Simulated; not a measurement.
## CaO: band-structure calculation

- system: CaO (2 atoms in the cell)
- method: DFT, PBE, plane waves, PAW, no spin polarisation

The structure was built on a prototype by a generator. The geometry comes from this level: r2SCAN (a point of a series of strains). It belongs to a series of runs on one base structure; here: epitaxial_111 strain -1.0%.

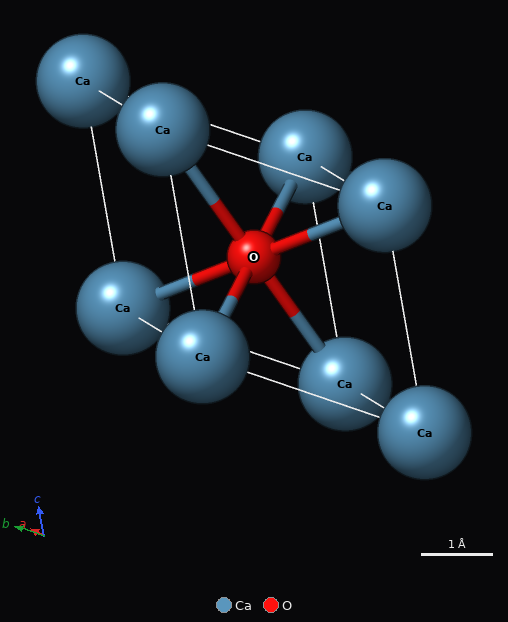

*The structure as given in the input (ball-and-stick view of the reduced cell, seen at an oblique angle). An atom can appear more than once, as a periodic image.*

Near neighbours in the periodic cell (some may lie outside the picture): Ca has 6 O at 2.39 Å; O has 6 Ca at 2.39 Å.

## Results in brief

| quantity | value |
| --- | --- |
| outcome | converged |
| space group (tolerance 0.01 Å) | R-3m (166) |
| electrons treated | 16 |
| free energy | −2387.7078 eV |
| Fermi energy | 9.763 eV |
| gap on the k-point mesh | 3.63 eV |
| pressure | 4.17 GPa |
| largest force (length of the vector) | under 0.001 eV/Å |
| hardware | 2 threads of AMD EPYC (Zen 3), 264 GiB of memory available, shared host |
| wall time | 1.1 s (CPU time 1.9 s) |
| peak memory | 0.45 GiB |

## Input
```yaml
crystal:
  lattice:
    - [0.0252122137, 2.3987868261, 2.3987868261]
    - [2.3987868261, 0.0252122137, 2.3987868261]
    - [2.3987868261, 2.3987868261, 0.0252122137]
  atoms:
    - { symbol: Ca, position: [0.0, 0.0, 0.0] }
    - { symbol: O, position: [0.5, 0.5, 0.5] }
kpoints:
  mp_grid: { grid: [10, 10, 10] }
  band_path:
    path:
      - [0.0, 0.0, 0.0]
      - [0.5, 0.0, 0.5]
      - [0.625, 0.25, 0.625]
      - [0.375, 0.375, 0.75]
      - [0.5, 0.5, 0.5]
      - [0.5, 0.25, 0.75]
      - [0.0, 0.5, 0.5]
    npoints: 1
hamiltonian:
  xc: pbe
scf:
  occupations: { method: fermi_dirac, width: 0.02 }
  n_extra_bands: 4
output:
  forces: true
  stress: true
  eigenvalues: true
  write_density: true
  write_potential: true
  elf: true
  volumetric_format: npy
```

Command:
```bash
dft run input.yaml --threads 2 --pin off --max-ram 18432MiB --backend cpu --events-out ev --progress --plain --runs-dir out
```

## Output
```
scf.n_extra_bands = 4 over 8 filled bands (N_el = 16.0): the run solves 12 bands
Engine: dft, x86_64-unknown-linux-gnu
Pseudopotentials: kind: paw
Pseudopotential: Ca, paw, valence charge 10, recommended cutoff 420 eV (normal), Ca.paw
Pseudopotential: O, paw, valence charge 6, recommended cutoff 420 eV (normal), O.paw
Functional definition: PBE
  parameter kappa = 0.804
  parameter beta = 0.06672455060314922
  exchange = pbe_x(kappa = kappa, mu = beta*pi^2/3)
  correlation = pbe_c(beta = beta)
Crystal: 2 atoms, lattice volume = 27.171 Å³
Basis set: ecut = 420 eV, 531 PW (Γ), exchange–correlation on 48×48×48 points (8 copies of the dense FFT grid, shifted against one another)
Bands: 12, of which v1, the nominal top of the filled ones, is band 8 counted from 1 (7 counted from 0)
Symmetry: 12 space group operations
Space group: R-3m (ITA 166), of the structure as read, at distance tolerance 3.0e-5 Å
k-points: 116 of 1000
Non-local potential: Ca, projectors of the file, l = 0: 3, l = 1: 2, l = 2: 2
Non-local potential: O, projectors of the file, l = 0: 2, l = 1: 2, l = 2: 1
PAW form: soft (Blöchl's): semilocal exchange-correlation on the pseudo side does not see the compensation charge
PAW one-centre angular grid: Ca, 110 points (default); XC on 64 Gauss nodes
PAW one-centre angular grid: O, 110 points (default); XC on 64 Gauss nodes
Initial density: superposition of atomic densities (neutral atoms: chi_scale 0, normalization atom), corrected by the library's trained network
Initial wavefunctions: pseudopotential atomic-orbital guess
Functional: x = pbe(κ = 0.804, μ = 0.2195149727645171), c = pbe(β = 0.06672455060314922)
SCF iter   1: F=—  HF=-2387.707838 eV  |F-HF|=—  |Δ(HF+E_count)|=         —  Δρ=8.70e-4  dr2=1.22e-4  ethr=1.77e-3  ⟨swp⟩=7.5  Hψ=9952  notcnv=0
preconditioner: auto → none  [insulator: Δε(μ)=3.626 eV  Ē_g=18.196 eV  σ=0.020 eV  W_gap=1.00  n_scr=8 (ndim 8)  ℏωp=26.7 eV  f_vac=0.000  D(μ)=0.00/eV (n_scr^D=0)  ε∞_Penn≈3.1]
SCF iter   2: F=—  HF=-2387.707873 eV  |F-HF|=—  |Δ(HF+E_count)|=   3.51e-5  Δρ=1.44e-3  dr2=5.39e-4  ethr=7.62e-7  ⟨swp⟩=2.2  Hψ=3443  notcnv=0
SCF iter   3: F=—  HF=-2387.707784 eV  |F-HF|=—  |Δ(HF+E_count)|=   8.86e-5  Δρ=5.39e-4  dr2=7.78e-5  ethr=7.62e-7  ⟨swp⟩=2.0  Hψ=1832  notcnv=0
SCF iter   4: F=—  HF=-2387.707826 eV  |F-HF|=—  |Δ(HF+E_count)|=   4.16e-5  Δρ=9.76e-5  dr2=1.37e-6  ethr=4.86e-7  ⟨swp⟩=2.0  Hψ=1740  notcnv=0
SCF iter   5: F=—  HF=-2387.707828 eV  |F-HF|=—  |Δ(HF+E_count)|=   1.72e-6  Δρ=1.21e-4  dr2=3.85e-6  ethr=8.58e-9  ⟨swp⟩=3.0  Hψ=2206  notcnv=0
SCF iter   6: F=—  HF=-2387.707827 eV  |F-HF|=—  |Δ(HF+E_count)|=   7.71e-7  Δρ=4.38e-5  dr2=5.04e-7  ethr=8.58e-9  ⟨swp⟩=2.0  Hψ=1740  notcnv=0
SCF iter   7: F=-2387.707827 eV  HF=-2387.707827 eV  |F-HF|=4.95e-8  |Δ(HF+E_count)|=   1.02e-7  Δρ=1.50e-5  dr2=5.94e-8  ethr=6.25e-10  ⟨swp⟩=5.9  Hψ=7233  notcnv=0
SCF 1 converged in 7 iterations: F = -2387.707827 eV  dr2 = 5.94e-8
  greatest PAW one-centre occupation: 0.995 electrons in one spin orbital (limit 2), on the Ca atom at site 0 (counted from 0), in its partial waves of l = 0
```

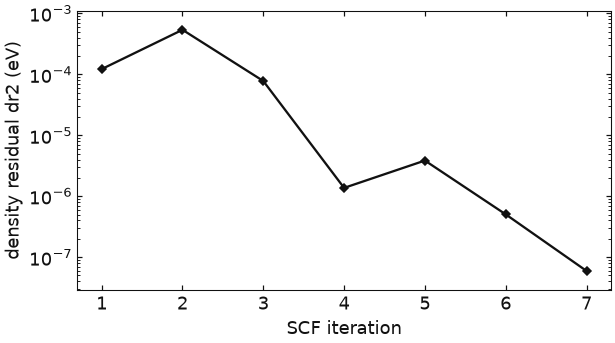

*Convergence of the self-consistent field: density residual dr2 against the SCF iteration.*

The residual falls unevenly and jumps up by a factor of two or more 2 times on the way down.

```
NSCF: frozen V_eff on 7 k-points
SCF converged after 7 iterations
Free energy (F): -2387.707827 eV
Harris-Foulkes:  -2387.707827 eV  (|F-HF|=4.95e-8)
Internal energy: -2387.707827 eV  (E = F + TS)
E sigma→0 (E₀):  -2387.707827 eV
Fermi energy:    9.763426 eV
--- Per-component energies (eV) ---
  E_band       = -96.557922
  E_kinetic    = 456.997626
  E_local      = -880.364467  (includes V_loc(G=0)·N_el)
  E_nonlocal   = 111.588750
  E_hartree    = 292.033769
  E_xc         = -213.530624
  E_vxc        = -268.681860  (∫ρ·V_xc dr)
  E_paw        = -1016.399149  (= ΣΔE_a)
  E_vpaw       = -100.163302  (= ΣTr[D̂ρ^β])
  E_aug_tail   = 0.002408  (compensation charges beyond the density's cutoff)
  E_ewald      = -1138.036140
  E_smearing   = -0.000000  (= −TS)
  E_closure    = 0.000000  (closes the sum)
  Σ components = -2387.707827   (vs F -2387.707827, Δ=0.00e0)
--- Forces (eV/Å), atoms counted from 1 ---
  atom   1  Ca     0.00000000    -0.00000000     0.00000000
  atom   2  O     -0.00000000    -0.00000000    -0.00000000
  max |Σ_I F_I| component: 7.36e-30 eV/Å
--- Stress (GPa, compression-positive) ---
        4.169207      -0.829397      -0.829397
       -0.829397       4.169207      -0.829397
       -0.829397      -0.829397       4.169207
  P = ⅓ Tr σ = 4.1692 GPa (41.692 kbar)
--- Band table (eV; the first three rows and the last of 116) ---
  k-point 0: bands = ["-29.6198", "-10.3707", "-10.3680", "-10.3680", "-7.6233", "7.8981", "7.9521", "7.9521", "12.8362", "14.1227", "14.2745", "14.2745"]
  k-point 1: bands = ["-29.6090", "-10.5249", "-10.3755", "-10.3741", "-7.4616", "7.5817", "7.7583", "7.8095", "13.2934", "14.2110", "14.3267", "14.4513"]
  k-point 2: bands = ["-29.5805", "-10.8744", "-10.3901", "-10.3887", "-7.0980", "6.8009", "7.4065", "7.4678", "14.1334", "14.4409", "14.8175", "14.9415"]
  k-point 115: bands = ["-29.5129", "-11.5706", "-10.4185", "-10.4185", "-6.3408", "5.2545", "6.7552", "6.7552", "15.0538", "16.3492", "16.3492", "16.6147"]
```

## File bands.tsv
```
# k_distance	band_0	band_1	band_2	band_3	band_4	band_5	band_6	band_7	band_8	band_9	band_10	band_11
# fermi_ev = 9.763426
# lock_threshold_ev = 1e-6
# [0, 0, 0] at k_distance = 0.000000
# [0.5, 0, 0.5] at k_distance = 1.316687
# [0.625, 0.25, 0.625] at k_distance = 1.779760
# [0.375, 0.375, 0.75] at k_distance = 2.590278
# [0.5, 0.5, 0.5] at k_distance = 3.400796
# [0.5, 0.25, 0.75] at k_distance = 4.336702
# [0, 0.5, 0.5] at k_distance = 5.814962
# levels_relative_to = fermi_ev
# free_energy_ev = -2387.707827
# largest_residual_norms_ev = 9.018e-4 1.055e-3 8.207e-4 1.064e-3 3.023e-4 6.477e-4 1.101e-3 1.401e-3 1.018e-3 1.154e-3 7.853e-4 1.067e-3
0.000000	-39.383227	-20.134175	-20.131394	-20.131394	-17.386733	-1.865351	-1.811287	-1.811287	3.072774	4.359313	4.511057	4.511057
1.316687	-39.236968	-20.777878	-20.379657	-20.370910	-17.153359	-3.119757	-2.222462	-2.173661	1.817520	6.377194	7.187952	7.847838
1.779760	-39.240003	-20.744676	-20.663327	-20.306101	-16.747478	-3.187820	-3.035695	-2.592965	3.321263	6.309159	6.881303	7.349168
2.590278	-39.240003	-20.744676	-20.663327	-20.306101	-16.747478	-3.187820	-3.035695	-2.592965	3.321263	6.309159	6.881303	7.349168
3.400796	-39.276348	-21.334007	-20.181903	-20.181903	-16.104195	-4.508893	-3.008227	-3.008227	5.290367	6.585797	6.585797	6.851315
4.336702	-39.235837	-20.601516	-20.593995	-20.563035	-16.726189	-3.140733	-2.897493	-2.871149	4.539174	4.575044	6.707898	7.853094
5.814962	-39.236968	-20.777878	-20.379657	-20.370910	-17.153359	-3.119757	-2.222462	-2.173661	1.817520	6.377194	7.187952	7.847838
```

## File rho_z.tsv
```
# z_ang	rho[e/angstrom^3]
# format = dft-planar-average/11
# lattice	0.025212214	2.398786826	2.398786826
# lattice	2.398786826	0.025212214	2.398786826
# lattice	2.398786826	2.398786826	0.025212214
# sites	2
# site	20	0.000000000	0.000000000	0.000000000
# site	8	2.411392933	2.411392933	2.411392933
0.000000	8.552151e-1
0.141354	8.297936e-1
0.282708	7.573639e-1
0.424061	6.506033e-1
0.565415	5.327199e-1
0.706769	4.325472e-1
0.848123	3.742774e-1
0.989476	3.727706e-1
1.130830	4.303993e-1
1.272184	5.301073e-1
1.413538	6.376389e-1
1.554892	7.173720e-1
1.696245	7.463739e-1
1.837599	7.173720e-1
1.978953	6.376389e-1
2.120307	5.301073e-1
2.261660	4.303993e-1
2.403014	3.727706e-1
2.544368	3.742774e-1
2.685722	4.325472e-1
2.827075	5.327199e-1
2.968429	6.506033e-1
3.109783	7.573639e-1
3.251137	8.297936e-1
```

## File v_z.tsv
```
# z_ang	v_es[eV]	v_tot[eV]
# format = dft-planar-average/11
# xc	pbe
# density_cutoff_ev	1680
# datasets	Ca=:simpson_from_first_knot:soft	O=:simpson_from_first_knot:soft
# lattice	0.025212214	2.398786826	2.398786826
# lattice	2.398786826	0.025212214	2.398786826
# lattice	2.398786826	2.398786826	0.025212214
# sites	2
# site	20	0.000000000	0.000000000	0.000000000
# site	8	2.411392933	2.411392933	2.411392933
0.000000	-1.725930e0	-1.281621e1
0.141354	-1.378132e0	-1.242609e1
0.282708	-3.902726e-1	-1.131024e1
0.424061	1.120623e0	-9.593091e0
0.565415	2.927322e0	-7.538957e0
0.706769	4.813337e0	-5.424544e0
0.848123	6.298610e0	-3.790644e0
0.989476	6.867348e0	-3.195496e0
1.130830	6.793934e0	-3.358013e0
1.272184	6.424289e0	-3.885037e0
1.413538	5.925484e0	-4.548908e0
1.554892	5.515227e0	-5.070155e0
1.696245	5.361569e0	-5.258679e0
1.837599	5.515227e0	-5.070155e0
1.978953	5.925484e0	-4.548908e0
2.120307	6.424289e0	-3.885037e0
2.261660	6.793934e0	-3.358013e0
2.403014	6.867348e0	-3.195496e0
2.544368	6.298610e0	-3.790644e0
2.685722	4.813337e0	-5.424544e0
2.827075	2.927322e0	-7.538957e0
2.968429	1.120623e0	-9.593091e0
3.109783	-3.902726e-1	-1.131024e1
3.251137	-1.378132e0	-1.242609e1
```

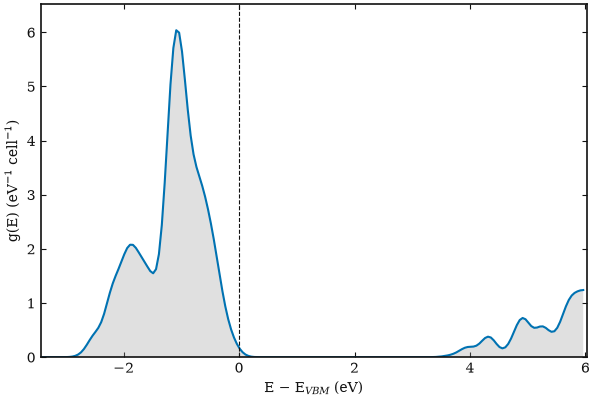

*Density of states (the curve is built from the levels of the k mesh with Gaussians 0.3 eV wide, which also blur the band edges), with energies from the valence-band top.*

There is a gap of 3.63 eV on the k-point mesh. Small ripples come from the finite k-point mesh.

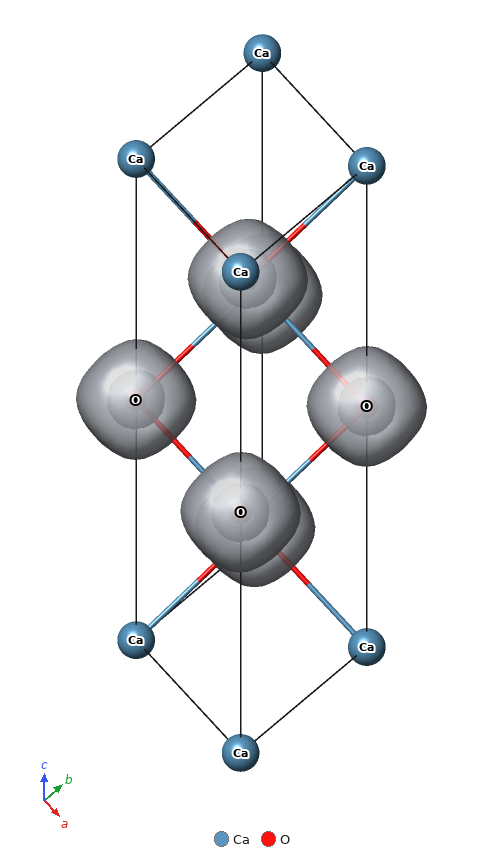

*Isosurface of the electron localisation function at 0.75 (grey), seen at an oblique angle. Only the valence region is drawn (cores and ρ < 0.01 e/Å³ removed). Sticks mark near contacts. The outline is the cell set on symmetry axes.*

Values along some short contacts: Ca–O (2.39 Å): the ELF is about 0.10 at the midpoint, which marks a closed-shell, largely ionic contact. In a PAW calculation such maps are meaningful between the atoms, not at the nuclei.

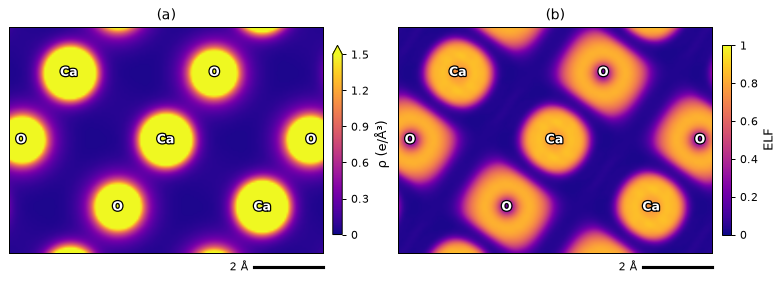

*(a) valence charge density (pseudo); (b) ELF on the (110) plane of the conventional cell.*

The section cuts through Ca and O sites. Ca–O (2.39 Å): ρ at the midpoint is about 0.26 e/Å³; the ELF is about 0.10 at the midpoint, which marks a closed-shell, largely ionic contact. Away from the nuclei the density in this plane falls to 0.04 e/Å³ at its lowest. The strong features right at Ca lie inside the PAW spheres (semicore, d or f shells) and say nothing about bonding.
